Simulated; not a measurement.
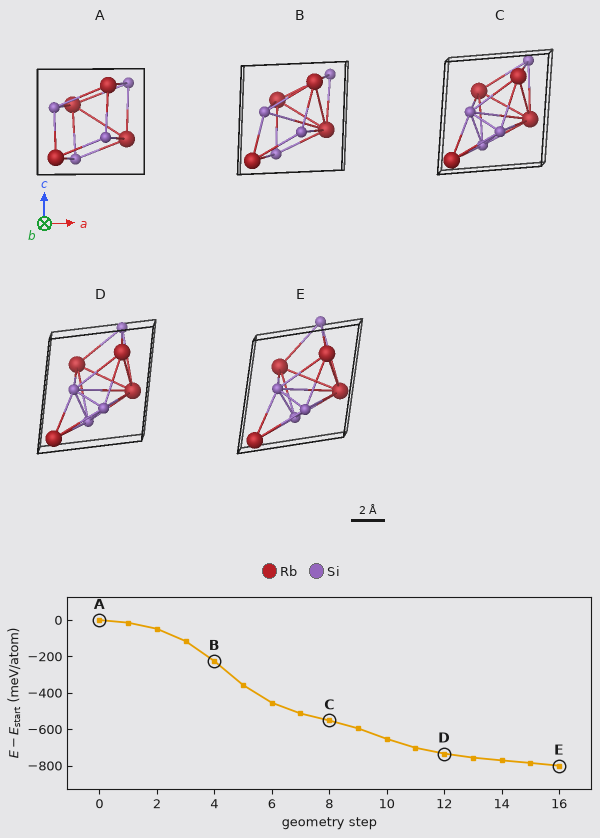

Frames of a relaxation of a crystal of RbSi (built on the FeSi (B20)_198 type) (coarse preliminary run), marked on the history of the run. A ball-and-stick model of the cell of the calculation, seen along the b axis.

Method: DFT PBE, scalar-relativistic, plane waves, PAW.

Input file:
```yaml
crystal:
  lattice:
    - [6.5569162046, 0.1040160305, 0.0173787736]
    - [0.1040160305, 6.5603607401, 0.0877509308]
    - [0.0173787736, 0.0877509308, 6.4655157524]
  atoms:
    - { symbol: Rb, position: [0.1714709016, 0.1586439379, 0.1596442456] }
    - { symbol: Rb, position: [0.3278708546, 0.8380818357, 0.6621638273] }
    - { symbol: Rb, position: [0.6623874912, 0.3298152655, 0.8459713475] }
    - { symbol: Rb, position: [0.8351483801, 0.6686315483, 0.3339737516] }
    - { symbol: Si, position: [0.8516464707, 0.8393487594, 0.8669369711] }
    - { symbol: Si, position: [0.6383693562, 0.1486808369, 0.350718348] }
    - { symbol: Si, position: [0.3565807998, 0.6578097579, 0.1454938424] }
    - { symbol: Si, position: [0.1565257459, 0.3589880584, 0.6350976665] }
basis:
  ecutwfc: 420
kpoints:
  mp_grid: { grid: [4, 4, 4] }
hamiltonian:
  xc: pbe
scf:
  occupations: { method: gaussian, width: 0.1 }
output:
  forces: true
  stress: true
  eigenvalues: true
relax:
  adjacent_minimum: "off"
  f_tol: 0.015
  max_steps: 120
  cell: { stress_tol: 0.15 }
```

Command:
```bash
dft run input.yaml --threads 1 --pin off --max-ram 2560MiB --backend cpu --events-out ev --progress --plain --runs-dir out
```

**What happens along the run?**

The run was cut off at its time limit before it had confirmed the relaxation, so the last structure need not be the relaxed one. The atom that moves furthest relative to the cell is Si5 (1.73 Å along [−3 0 2]). Largest moves by element: Si 1.73 Å, Rb 0.76 Å. The drawn cell changes as follows: a 6.558 → 6.597 Å (+0.6 %), b 6.562 → 6.649 Å (+1.3 %), c 6.466 → 7.013 Å (+8.5 %), α 88.5° → 82.6°, β 89.7° → 73.1°, γ 88.2° → 84.1°; the volume changes by +4.8 %. Among the contacts that change: Si5–Si7 3.907 → 2.265 Å, Rb1–Si7 3.470 → 5.076 Å, Si7–Si8 3.921 → 2.332 Å, Si6–Si7 3.966 → 2.407 Å. Bond angles that change, for instance: Rb2–Si5–Rb4 107.3° → 168.5°, Rb1–Si7–Rb4 111.5° → 167.5°, Rb3–Si7–Rb4 72.9° → 111.9°. The space group stays P1 (No. 1). After 16 geometry steps the energy has fallen by 800 meV per atom. The largest force component goes from 0.28 to 0.3 eV/Å. Pressure: 0.53 GPa at the start and −0.13 GPa at the end. The run took 10 min on 1 thread of Intel(R) Xeon(R) Platinum 8259CL CPU @ 2.50GHz (Skylake/Cascade Lake) (shared host), peak memory 0.62 GiB. From step 0 to 4: Si8 moves most (0.64 Å), volume +3.1 %, energy −225 meV per atom. From step 4 to 8: Si6 moves most (0.53 Å), volume +1.5 %, energy −326 meV per atom. From step 8 to 12: Si5 moves most (0.65 Å), volume +0.8 %, energy −182 meV per atom. From step 12 to 16: Si5 moves most (0.67 Å), volume −0.7 %, energy −66.4 meV per atom.

```csv
step,"E − E(0), meV/atom","largest force component, eV/Å","pressure, GPa","volume, Å³/atom"
0,0.00,0.2837,0.53,34.750
1,-14.37,0.2441,0.20,35.245
2,-47.85,0.6408,-0.17,35.766
3,-115.55,1.1936,-0.42,35.891
4,-225.24,1.6326,-0.58,35.835
5,-356.69,1.5257,-0.35,35.744
6,-453.95,1.0858,1.14,35.576
7,-513.17,0.6778,0.82,36.015
8,-551.61,0.5495,0.29,36.379
9,-594.82,0.8846,-0.32,36.553
10,-652.56,1.0757,-0.41,36.496
11,-701.61,0.6088,-0.10,36.422
12,-733.54,0.4129,0.02,36.655
13,-755.73,0.3724,0.24,36.783
14,-770.75,0.2899,0.15,36.873
15,-784.85,0.2330,-0.23,36.798
16,-799.93,0.3006,-0.13,36.402
```
